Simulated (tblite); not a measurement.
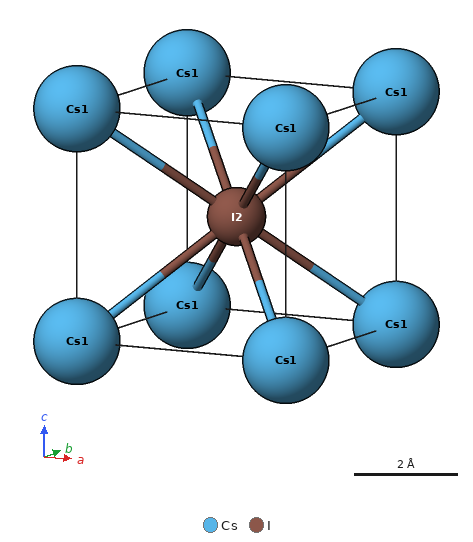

The structure as given in the input (ball-and-stick view of the cell of the calculation, seen at an oblique angle; atoms are numbered from 1 in the order of the input).

## Single-point calculation, with input and output: CsI

System: CsI (Pm-3m, 2 atoms in the cell).
Method: with the settings of its input (tblite 0.8.0).

The structure was built on a prototype by a generator. The run did not end well. The geometry comes from this level: r2SCAN.

### Input file
```python
import json
from ase import Atoms
from ase.build import make_supercell
from ase.units import Bohr, GPa, Hartree
from tblite.interface import Calculator

atoms = Atoms(['Cs', 'I'],
              cell=[[4.60814, 0.0, 0.0], [0.0, 4.60814, 0.0], [0.0, 0.0, 4.60814]],
              scaled_positions=[[-0.0, -0.0, 0.0], [0.5, 0.5, 0.5]],
              pbc=True)
cluster = make_supercell(atoms, [[1, 0, 0], [0, 1, 0], [0, 0, 1]])
calc = Calculator('GFN1-xTB', cluster.numbers, cluster.positions / Bohr, lattice=cluster.cell[:] / Bohr, periodic=cluster.pbc)
calc.set('temperature', 0.02 / Hartree)
calc.set('max-iter', 150)
res = calc.singlepoint()
levels = res.get('orbital-energies') * Hartree
nv = round(res.get('orbital-occupations').sum() / 2)
cells = len(cluster) // len(atoms)
out = {'energy_per_cell': res.get('energy') * Hartree / cells, 'homo': levels[nv - 1], 'lumo': levels[nv],
       'stress': (-res.get('virial') * Hartree / cluster.get_volume() / GPa).tolist(), 'charges': res.get('charges')[:len(atoms)].tolist(), 'electrons': 2 * nv / cells}
json.dump(out, open('results.json', 'w'))
for key, value in out.items():
    print(key, value)
```

Hardware: 1 thread of Arm Neoverse V2, 24 GiB of memory available, shared host.

Run as:
```bash
python run.py
```

### The program's output
```
------------------------------------------------------------
  cycle        total energy    energy error   density error
------------------------------------------------------------
      1     -3.365946429619  -3.3566051E+00   6.6093476E-01
      2     -2.602099105461   7.6384732E-01   9.2523614E-01
      3     -3.166411719745  -5.6431261E-01   7.5245166E-01
      4     -3.275183719938  -1.0877200E-01   6.7523084E-01
      5     -3.415682176971  -1.4049846E-01   6.1710646E-01
      6     -4.119528576759  -7.0384640E-01   2.4823219E-01
      7     -3.259110912811   8.6041766E-01   7.1500169E-01
      8     -3.421034952279  -1.6192404E-01   6.0823764E-01
      9     -3.259442803989   1.6159215E-01   7.1278567E-01
     10     -3.424523560592  -1.6508076E-01   6.0745034E-01
     11     -4.122790881894  -6.9826732E-01   2.4822704E-01
     12     -3.442533044865   6.8025784E-01   5.9643312E-01
     13     -3.261018428346   1.8151462E-01   7.1316239E-01
     14     -3.441405239975  -1.8038681E-01   5.9733233E-01
     15     -3.319407323537   1.2199792E-01   6.8894581E-01
     16     -3.437722259410  -1.1831494E-01   5.9941065E-01
     17     -4.230077538839  -7.9235528E-01   1.0430532E-01
     18     -3.467062064711   7.6301547E-01   5.8440832E-01
     19     -3.259616477402   2.0744559E-01   7.1516732E-01
     20     -3.467056992630  -2.0744052E-01   5.8487145E-01
     21     -3.262940663936   2.0411633E-01   7.1240899E-01
     22     -3.451677011165  -1.8873635E-01   5.9135943E-01
     23     -3.320218498454   1.3145851E-01   6.8921973E-01
     24     -3.447495411799  -1.2727691E-01   5.9357987E-01
     25     -3.884105409831  -4.3661000E-01   4.2515689E-01
     26     -3.452877103429   4.3122831E-01   5.9046806E-01
     27     -3.319250608835   1.3362649E-01   6.8983431E-01
     28     -3.451281903168  -1.3203129E-01   5.9147856E-01
     29     -3.735655688343  -2.8437379E-01   5.0649678E-01
     30     -3.453701270128   2.8195442E-01   5.9009035E-01
     31     -3.451339118947   2.3621512E-03   6.3654838E-01
     32     -3.453255258033  -1.9161391E-03   5.9040365E-01
     33     -3.751799801890  -2.9854454E-01   4.9835289E-01
     34     -3.457815217709   2.9398458E-01   5.8821604E-01
     35     -3.441114961948   1.6700256E-02   6.4088580E-01
     36     -3.456804965728  -1.5690004E-02   5.8875824E-01
     37     -3.723947235865  -2.6714227E-01   5.1259546E-01
     38     -3.461800122431   2.6214711E-01   5.8655283E-01
     39     -3.478470483555  -1.6670361E-02   6.2529933E-01
     40     -3.461194624905   1.7275859E-02   5.8688137E-01
     41     -3.690309335714  -2.2911471E-01   5.2932082E-01
     42     -3.466595111299   2.2371422E-01   5.8464562E-01
     43     -3.520122161956  -5.3527051E-02   6.0750757E-01
     44     -3.466971582449   5.3150580E-02   5.8455392E-01
     45     -3.660250223659  -1.9327864E-01   5.4388166E-01
     46     -3.472615849076   1.8763437E-01   5.8231759E-01
     47     -3.556685957747  -8.4070109E-02   5.9151393E-01
     48     -3.474448609161   8.2237349E-02   5.8164938E-01
     49     -3.638557575410  -1.6410897E-01   5.5418890E-01
     50     -3.480250222142   1.5830735E-01   5.7941368E-01
     51     -3.584600254680  -1.0435003E-01   5.7905346E-01
     52     -3.483715350358   1.0088490E-01   5.7812066E-01
     53     -3.627417503424  -1.4370215E-01   5.5943299E-01
     54     -3.489771871430   1.3764563E-01   5.7582229E-01
     55     -3.604351546840  -1.1457968E-01   5.7010130E-01
     56     -3.494741263568   1.0961028E-01   5.7395993E-01
     57     -3.625704268208  -1.3096300E-01   5.6026224E-01
     58     -3.501264326285   1.2443994E-01   5.7149915E-01
     59     -3.618977301193  -1.1771297E-01   5.6339778E-01
     60     -3.507500721163   1.1147658E-01   5.6915430E-01
     61     -3.630605843689  -1.2310512E-01   5.5800772E-01
     62     -3.514682799137   1.1592304E-01   5.6644296E-01
     63     -3.631575599454  -1.1689280E-01   5.5756851E-01
     64     -3.521990175462   1.0958542E-01   5.6368105E-01
     65     -3.639634996625  -1.1764482E-01   5.5380648E-01
     66     -3.529939446854   1.0969555E-01   5.6066427E-01
     67     -3.644111614277  -1.1417217E-01   5.5171242E-01
     68     -3.538189779102   1.0592184E-01   5.5752195E-01
     69     -3.651300838342  -1.1311106E-01   5.4832672E-01
     70     -3.546938687345   1.0436215E-01   5.5417331E-01
     71     -3.657517738775  -1.1057905E-01   5.4538527E-01
     72     -3.556047304839   1.0147043E-01   5.5066893E-01
     73     -3.664868021610  -1.0882072E-01   5.4188697E-01
     74     -3.565582472045   9.9285550E-02   5.4697856E-01
     75     -3.672136277930  -1.0655381E-01   5.3840784E-01
     76     -3.575484624037   9.6651654E-02   5.4312157E-01
     77     -3.679991077772  -1.0450645E-01   5.3462433E-01
     78     -3.585769948261   9.4221130E-02   5.3908723E-01
     79     -3.688042574311  -1.0227263E-01   5.3072085E-01
     80     -3.596408719319   9.1633855E-02   5.3488294E-01
     81     -3.696490009495  -1.0008129E-01   5.2659721E-01
     82     -3.607398323593   8.9091686E-02   5.3050509E-01
     83     -3.705207930921  -9.7809607E-02   5.2231080E-01
     84     -3.618720063726   8.6487867E-02   5.2595642E-01
     85     -3.714248550423  -9.5528487E-02   5.1783200E-01
     86     -3.630364745928   8.3883804E-02   5.2123568E-01
     87     -3.723568208238  -9.3203462E-02   5.1317822E-01
     88     -3.642317842862   8.1250365E-02   5.1634360E-01
     89     -3.733175000053  -9.0857157E-02   5.0834103E-01
     90     -3.654568156595   7.8606843E-02   5.1127942E-01
     91     -3.743049933259  -8.8481777E-02   5.0332536E-01
     92     -3.667102916173   7.5947017E-02   5.0604283E-01
     93     -3.753188622354  -8.6085706E-02   4.9812860E-01
     94     -3.679910582476   7.3278040E-02   5.0063281E-01
     95     -3.763579508697  -8.3668926E-02   4.9275154E-01
     96     -3.692979293433   7.0600215E-02   4.9504827E-01
     97     -3.774215088902  -8.1235795E-02   4.8719269E-01
     98     -3.706297719852   6.7917369E-02   4.8928765E-01
     99     -3.785086180429  -7.8788461E-02   4.8145116E-01
    100     -3.719854584201   6.5231596E-02   4.8334912E-01
    101     -3.796184770871  -7.6330187E-02   4.7552519E-01
    102     -3.733638888237   6.2545883E-02   4.7723044E-01
    103     -3.807502574426  -7.3863686E-02   4.6941285E-01
    104     -3.747639753222   5.9862821E-02   4.7092900E-01
    105     -3.819031688624  -7.1391935E-02   4.6311165E-01
    106     -3.761846451297   5.7185237E-02   4.6444178E-01
    107     -3.830764229089  -6.8917778E-02   4.5661874E-01
    108     -3.776248328972   5.4515900E-02   4.5776531E-01
    109     -3.842692440322  -6.6444111E-02   4.4993079E-01
    110     -3.790834774348   5.1857666E-02   4.5089570E-01
    111     -3.854808576928  -6.3973803E-02   4.4304398E-01
    112     -3.805595152193   4.9213425E-02   4.4382856E-01
    113     -3.867104879375  -6.1509727E-02   4.3595401E-01
    114     -3.820518742665   4.6586137E-02   4.3655901E-01
    115     -3.879573496720  -5.9054754E-02   4.2865602E-01
    116     -3.835594665318   4.3978831E-02   4.2908164E-01
    117     -3.892206420809  -5.6611755E-02   4.2114465E-01
    118     -3.850811795109   4.1394626E-02   4.2139049E-01
    119     -3.904995400192  -5.4183605E-02   4.1341393E-01
    120     -3.866158664451   3.8836736E-02   4.1347900E-01
    121     -3.917931845568  -5.1773181E-02   4.0545729E-01
    122     -3.881623351096   3.6308494E-02   4.0534002E-01
    123     -3.931006718523  -4.9383367E-02   3.9726757E-01
    124     -3.897193348181   3.3813370E-02   3.9696571E-01
    125     -3.944210401387  -4.7017053E-02   3.8883691E-01
    126     -3.912855412449   3.1354989E-02   3.8834761E-01
    127     -3.957532545481  -4.4677133E-02   3.8015680E-01
    128     -3.928595387460   2.8937158E-02   3.7947651E-01
    129     -3.970961891933  -4.2366504E-02   3.7121804E-01
    130     -3.944397995748   2.6563896E-02   3.7034252E-01
    131     -3.984486059788  -4.0088064E-02   3.6201073E-01
    132     -3.960246594125   2.4239466E-02   3.6093500E-01
    133     -3.998091295255  -3.7844701E-02   3.5252429E-01
    134     -3.976122885467   2.1968410E-02   3.5124262E-01
    135     -4.011762173866  -3.5639288E-02   3.4274745E-01
    136     -3.992006578232   1.9755596E-02   3.4125335E-01
    137     -4.025481247520  -3.3474669E-02   3.3266838E-01
    138     -4.007874985603   1.7606262E-02   3.3095455E-01
    139     -4.039228626411  -3.1353641E-02   3.2227473E-01
    140     -4.023702554398   1.5526072E-02   3.2033310E-01
    141     -4.052981486483  -2.9278932E-02   3.1155384E-01
    142     -4.039460315366   1.3521171E-02   3.0937559E-01
    143     -4.066713493233  -2.7253178E-02   3.0049296E-01
    144     -4.055115247434   1.1598246E-02   2.9806860E-01
    145     -4.080394134883  -2.5278887E-02   2.8907966E-01
    146     -4.070629553418   9.7645815E-03   2.8639913E-01
    147     -4.093987964128  -2.3358411E-02   2.7730232E-01
    148     -4.085959852939   8.0281112E-03   2.7435523E-01
    149     -4.107453756999  -2.1493904E-02   2.6515091E-01
    150     -4.101056312633   6.3974444E-03   2.6192686E-01
------------------------------------------------------------

 total:                                   0.061 sec
tblite.exceptions.TBLiteRuntimeError: SCF not converged in 150 cycles
```

### What the run reported

| quantity | value |
| --- | --- |
| outcome | not converged |
| space group (tolerance 0.01 Å) | Pm-3m (221) |
| peak memory | 0.11 GiB |

### Diagnosis

Some settings of this run were drawn to be unusual or wrong. The run did not converge. Its last values aren't those of a finished run.

Time and hardware: the tblite run behind this lasted 0.45 s of wall time on one thread of Arm Neoverse V2. The machine was shared, so the time is rough.
